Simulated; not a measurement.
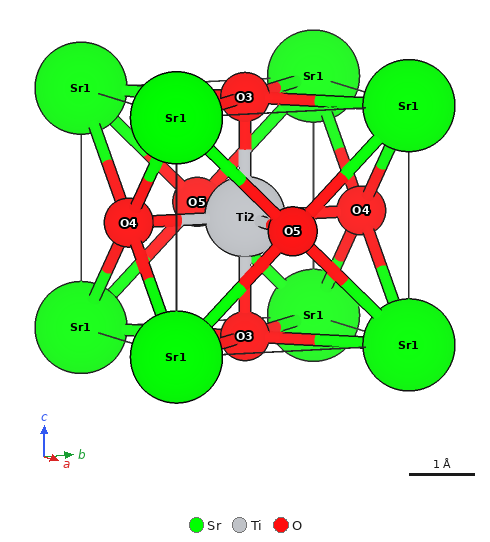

Figure 1. The structure (ball-and-stick view of the cell of the calculation, seen slightly off an axis; atoms are numbered from 1 in the order of the input).

## Band-structure calculation of SrTiO₃ (part 1 of 2)

SrTiO₃ (5 atoms in the cell), computed with DFT, HSE06, plane waves, PAW, no spin polarisation (unnamed code).

The structure was built on a prototype by a generator; it need not be a known phase. The geometry comes from this level: r2SCAN (a point of a series of strains). It belongs to a series of runs on one base structure; here: uniaxial_z strain -4.0%. Figures and captions count atoms from 1; the log counts them from 0 in places.

The program's output
```
Warning: output.stress: scf.convergence.dr2_threshold = 1e-7 eV (the SCF's general default) is looser than the 5e-10 eV advised for a printed stress (1e-10 eV for each atom of the cell: 5). What an SCF threshold leaves in a stress goes as its square root, and in the free energy as the threshold itself, and one threshold admits the most on a small cell: of the crystals measured, under no hybrid functional and no lock of the moments, on runs that ended without the residual-converged pass, on stresses that held no estimate of that error, the worst erred by over 100 MPa in a component at 1e-7 eV an atom and by under 5 at 1e-10. Set scf.convergence.dr2_threshold to 5e-10 eV or tighter. The threshold is an SCF's pass mark: one that does not reach it within its budget of iterations ends unconverged, or closes short of it on a stop that the run arms, and scf.convergence.dr2_threshold's page says what that costs each kind of run
Warning: output.stress: scf.exx.energy_threshold = 1e-6 eV is looser than the 5e-8 eV advised for a stress under a hybrid functional (1e-8 eV for each atom of the cell: 5). Every SCF of the exchange loop can meet its threshold on dr2 while the loop round them stops early: no threshold on dr2 bounds what that leaves in the stress. Set scf.exx.energy_threshold to 5e-8 eV or tighter. The threshold is the loop's pass mark: a loop that does not reach it within its budget of cycles ends unconverged, and scf.exx.energy_threshold's page has the law
scf.n_extra_bands = 5 over 20 filled bands (N_el = 40.0): the run solves 25 bands
Engine: dft, x86_64-unknown-linux-gnu
Pseudopotentials: kind: paw
Pseudopotential: Sr, paw, valence charge 10, recommended cutoff 420 eV (normal), Sr.paw
Pseudopotential: Ti, paw, valence charge 12, recommended cutoff 420 eV (normal), Ti.paw
Pseudopotential: O, paw, valence charge 6, recommended cutoff 420 eV (normal), O.paw
Functional definition: HSE06
  parameter a = 0.25
  parameter omega = 0.11/bohr
  exchange = pbe_x - a*pbe_x_sr(omega) + a*exact_x_sr(omega)
  correlation = pbe_c
davidson cushion auto → on  (no smearing: the cushion is to keep the highest requested band from converging to the state above it; pin scf.eigensolver.cushion to override)
Crystal: 5 atoms, lattice volume = 57.247 Å³
Basis set: ecut = 420 eV, 1125 PW (Γ), exchange–correlation on 54×54×54 points (8 copies of the dense FFT grid, shifted against one another)
Bands: 25, of which v1, the nominal top of the filled ones, is band 20 counted from 1 (19 counted from 0)
Symmetry: 16 space group operations
Space group: P4/mmm (ITA 123), of the structure as read, at distance tolerance 3.9e-5 Å
k-points: 18 of 64
Non-local potential: Sr, projectors of the file, l = 0: 3, l = 1: 2, l = 2: 2
Non-local potential: Ti, projectors of the file, l = 0: 3, l = 1: 2, l = 2: 3, l = 3: 1
Non-local potential: O, projectors of the file, l = 0: 2, l = 1: 2, l = 2: 1
PAW form: soft (Blöchl's): semilocal exchange-correlation on the pseudo side does not see the compensation charge
PAW frozen core: Sr, regenerated for the run's functional, and the local potential with it (the file was generated under x = pbe(κ = 0.804, μ = 0.2195149727645171), c = pbe(β = 0.06672455060314922))
PAW frozen core: Ti, regenerated for the run's functional, and the local potential with it (the file was generated under x = pbe(κ = 0.804, μ = 0.2195149727645171), c = pbe(β = 0.06672455060314922))
PAW frozen core: O, regenerated for the run's functional, and the local potential with it (the file was generated under x = pbe(κ = 0.804, μ = 0.2195149727645171), c = pbe(β = 0.06672455060314922))
PAW one-centre angular grid: Sr, 110 points (default); XC on 64 Gauss nodes
PAW one-centre angular grid: Ti, 590 points (default); XC on 64 Gauss nodes
PAW one-centre angular grid: O, 110 points (default); XC on 96 Gauss nodes
Initial density: superposition of atomic densities (neutral atoms: chi_scale 0, normalization atom), corrected by the library's trained network
Initial wavefunctions: pseudopotential atomic-orbital guess
Functional: x = pbe(κ = 0.804, μ = 0.2195149727645171), c = pbe(β = 0.06672455060314922), warm-up for x = pbe(κ = 0.804, μ = 0.2195149727645171) + 0.25 (exact − pbe) at short range (hse, ω = 0.20786987370883472 Å⁻¹), c = pbe(β = 0.06672455060314922); HSE06 as pw.x's `hse` composes it (authors' and Libxc's form: `xc: wpbeh`)
SCF iter   1: F=—  HF=-7754.276629 eV  |F-HF|=—  |Δ(HF+E_count)|=         —  Δρ=1.92e-3  dr2=9.64e-4  ethr=1.77e-3  ⟨swp⟩=7.1  Hψ=2033  notcnv=0
preconditioner: auto → none  [insulator: Δε(μ)=1.887 eV  Ē_g=12.553 eV  n_scr=18 (ndim 8)  ℏωp=26.9 eV  f_vac=0.000]
SCF iter   2: F=—  HF=-7754.277862 eV  |F-HF|=—  |Δ(HF+E_count)|=   1.23e-3  Δρ=1.21e-3  dr2=5.26e-4  ethr=2.41e-6  ⟨swp⟩=5.8  Hψ=1753  notcnv=0  defer=5
SCF iter   3: F=-7754.277762 eV  HF=-7754.277884 eV  |F-HF|=1.22e-4  |Δ(HF+E_count)|=   2.23e-5  Δρ=7.34e-4  dr2=2.25e-4  ethr=1.32e-6  ⟨swp⟩=4.2  Hψ=1236  notcnv=0  defer=1
SCF 1 stopped early in 3 iterations: F = -7754.277762 eV  dr2 = 2.25e-4
  greatest PAW one-centre occupation: 0.999 electrons in one spin orbital (limit 2), on the Ti atom at site 1 (counted from 0), in its partial waves of l = 0
Initial density: handed on by an earlier stage of this run
Initial wavefunctions: those handed on with the density
Functional: x = pbe(κ = 0.804, μ = 0.2195149727645171) + 0.25 (exact − pbe) at short range (hse, ω = 0.20786987370883472 Å⁻¹), c = pbe(β = 0.06672455060314922); HSE06 as pw.x's `hse` composes it (authors' and Libxc's form: `xc: wpbeh`)
Exchange kernel: α = 0.2500, screened, ω = 0.2079 Å⁻¹, Wigner–Seitz truncation, v(0) = 1030.9285 eV·Å³, q-mesh 4×4×4, nearest image of the exchange supercell L = 15.00 Å, pair-density grid 20×20×18, without the augmentation charges, whose exchange is taken in its separable form by FFT convolution over the k-point mesh (sized by the pseudopotential files, 27×27×27 at the most), smooth part of the exact exchange by density-matrix convolution in up to 1.92 GiB of GPU memory as planned if the GPU has room (build and FFT work areas not counted)
Frozen-core exchange: fock
SCF iter   1: F=—  HF=-7756.238360 eV  |F-HF|=—  |Δ(HF+E_count)|=         —  Δρ=2.74e-2  dr2=6.26e-1  ethr=5.63e-6  ⟨swp⟩=8.4  Hψ=2321  notcnv=0
preconditioner: auto → none  [insulator: Δε(μ)=4.148 eV  Ē_g=15.487 eV  n_scr=18 (ndim 8)  ℏωp=26.9 eV  f_vac=0.000]
SCF iter   2: F=—  HF=-7756.155835 eV  |F-HF|=—  |Δ(HF+E_count)|=   8.25e-2  Δρ=2.65e-2  dr2=4.16e-1  ethr=5.63e-6  ⟨swp⟩=6.8  Hψ=2084  notcnv=0  defer=5
SCF iter   3: F=—  HF=-7756.068676 eV  |F-HF|=—  |Δ(HF+E_count)|=   8.72e-2  Δρ=3.86e-3  dr2=1.01e-2  ethr=5.63e-6  ⟨swp⟩=5.3  Hψ=1846  notcnv=0
SCF iter   4: F=—  HF=-7756.092311 eV  |F-HF|=—  |Δ(HF+E_count)|=   2.36e-2  Δρ=2.42e-3  dr2=4.13e-3  ethr=5.63e-6  ⟨swp⟩=3.6  Hψ=1416  notcnv=0
iter 5 solved again at ethr=2.53e-7 eV; its pass at ethr=5.63e-6 eV (dr2=1.01e-4 eV) is discarded
SCF iter   5: F=—  HF=-7756.091271 eV  |F-HF|=—  |Δ(HF+E_count)|=   1.04e-3  Δρ=7.24e-4  dr2=1.20e-4  ethr=2.53e-7  ⟨swp⟩=2.9  Hψ=2166  notcnv=0
SCF iter   6: F=-7756.091543 eV  HF=-7756.091555 eV  |F-HF|=1.27e-5  |Δ(HF+E_count)|=   2.84e-4  Δρ=2.55e-4  dr2=1.83e-5  ethr=2.49e-7  ⟨swp⟩=3.6  Hψ=1290  notcnv=0
SCF 2 stopped early in 6 iterations: F = -7756.091543 eV  dr2 = 1.83e-5
  greatest PAW one-centre occupation: 1.000 electrons in one spin orbital (limit 2), on the Ti atom at site 1 (counted from 0), in its partial waves of l = 0
hybrid outer 1: dexx = +2.764e-2 eV, tail = 1.24e-4 eV
Exchange kernel: α = 0.2500, screened, ω = 0.2079 Å⁻¹, Wigner–Seitz truncation, v(0) = 1030.9285 eV·Å³, q-mesh 4×4×4, nearest image of the exchange supercell L = 15.00 Å, pair-density grid 20×20×18, without the augmentation charges, whose exchange is taken in its separable form by FFT convolution over the k-point mesh (sized by the pseudopotential files, 27×27×27 at the most), smooth part of the exact exchange by density-matrix convolution in up to 1.92 GiB of GPU memory as planned if the GPU has room (build and FFT work areas not counted)
Frozen-core exchange: fock
SCF iter   1: F=—  HF=-7756.090751 eV  |F-HF|=—  |Δ(HF+E_count)|=         —  Δρ=1.21e-4  dr2=3.63e-6  ethr=1.55e-6  ⟨swp⟩=3.0  Hψ=1072  notcnv=0
preconditioner: auto → none  [insulator: Δε(μ)=3.369 eV  Ē_g=14.788 eV  n_scr=18 (ndim 8)  ℏωp=26.9 eV  f_vac=0.000]
SCF iter   2: F=—  HF=-7756.090751 eV  |F-HF|=—  |Δ(HF+E_count)|=   2.62e-7  Δρ=5.27e-5  dr2=7.80e-7  ethr=7.16e-9  ⟨swp⟩=4.1  Hψ=1478  notcnv=0
SCF iter   3: F=—  HF=-7756.090754 eV  |F-HF|=—  |Δ(HF+E_count)|=   2.59e-6  Δρ=4.71e-5  dr2=9.31e-7  ethr=1.32e-9  ⟨swp⟩=4.3  Hψ=1467  notcnv=0
SCF iter   4: F=—  HF=-7756.090754 eV  |F-HF|=—  |Δ(HF+E_count)|=   2.20e-7  Δρ=1.75e-5  dr2=1.78e-7  ethr=1.32e-9  ⟨swp⟩=4.0  Hψ=1343  notcnv=0
SCF iter   5: F=-7756.090753 eV  HF=-7756.090754 eV  |F-HF|=8.85e-9  |Δ(HF+E_count)|=   4.57e-8  Δρ=4.08e-6  dr2=1.18e-8  ethr=4.19e-10  ⟨swp⟩=3.0  Hψ=1060  notcnv=0
SCF 3 converged in 5 iterations: F = -7756.090753 eV  dr2 = 1.18e-8
  Residual-converged pass: ⟨swp⟩=3.6  Hψ=1175  notcnv=0  max |occ|·‖R‖ = 2.4e-6 eV (tolerance 2.4e-6 eV)  dr2=1.10e-8  dr2_onsite=6.25e-10  max |Δocc| = 0.0e0
```

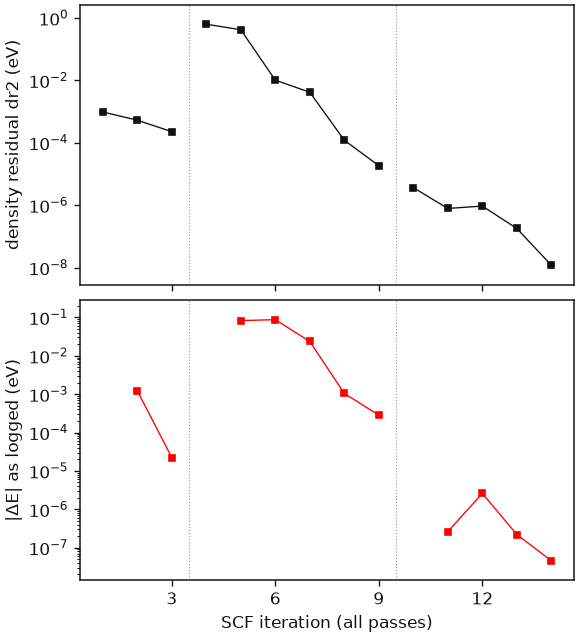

Figure 2. Convergence of the self-consistent field: density residual dr2 and size of the energy change against the SCF iteration. The run starts with a semilocal functional; after that each stretch between dotted lines is one SCF of the hybrid functional between two exact rebuilds of the exchange operator by the outer loop. Early passes are stopped at a loose threshold. The passes take 3, 6 and 5 iterations.

```
hybrid outer 2: dexx = +2.213e-6 eV, tail = 7.17e-8 eV, Δε = 9.38e-3 eV (about 2.64e-4 eV left of the loop's levels)
the search or the solves at the SCF's close seem to have found levels that the self-consistency loop had missed (the run counts 1). By its estimate they hold under 1e-12 electrons; where the run keeps them, the occupations were computed again with them
NSCF: frozen V_eff on 4 k-points
hybrid SCF converged: 2 outer / 11 inner (+3 warm-up), last move |dexx| = 2.21e-6 eV, tail = 7.17e-8 eV
Stability not checked: this state was not tested for a lower state beside it, because the functional holds exact exchange (a hybrid, or Hartree-Fock), whose exchange loop this test does not read (fock_operator; see scf.lower_state_search)
Free energy (F): -7756.090753 eV
Frozen-core exchange: fock
Harris-Foulkes:  -7756.090753 eV  (|F-HF|=8.85e-9)
Internal energy: -7756.090753 eV  (E = F + TS)
E sigma→0 (E₀):  -7756.090753 eV
Fermi energy:    9.545972 eV
--- Per-component energies (eV) ---
  E_band       = -268.764352
  E_kinetic    = 1055.530446
  E_local      = -2324.056181  (includes V_loc(G=0)·N_el)
  E_nonlocal   = 341.330703
  E_hartree    = 813.678967
  E_xc         = -399.357571
  E_vxc        = -457.653766  (∫ρ·V_xc dr)
  E_exx        = -122.246072  (= α·E_x^exact, valence–valence)
  E_paw        = -4191.911897  (= ΣΔE_a)
  E_vpaw       = -266.789849  (= ΣTr[D̂ρ^β])
  E_aug_tail   = 0.007497  (compensation charges beyond the density's cutoff)
  E_ewald      = -2928.442719
  E_core_change = -0.623933  (= ΣΔE_core)
  E_smearing   = -0.000000  (= −TS)
  E_closure    = 0.000006  (closes the sum)
  Σ components = -7756.090753   (vs F -7756.090753, Δ=0.00e0)
--- Forces (eV/Å), atoms counted from 1 ---
  atom   1  Sr     0.00000000    -0.00000000    -0.00000000
  atom   2  Ti    -0.00000000    -0.00000000    -0.00000000
  atom   3  O      0.00000000    -0.00000000     0.00000000
  atom   4  O     -0.00000000    -0.00000000     0.00000000
  atom   5  O      0.00000000    -0.00000000     0.00000000
  max |Σ_I F_I| component: 8.28e-29 eV/Å
```

The HSE06 single point behind this (5 atoms in its input) took 32 s on one NVIDIA H100 GPU, with 2 threads of AMD EPYC 7R13 (Zen 3). The host was shared, and the unnamed code was a development build.
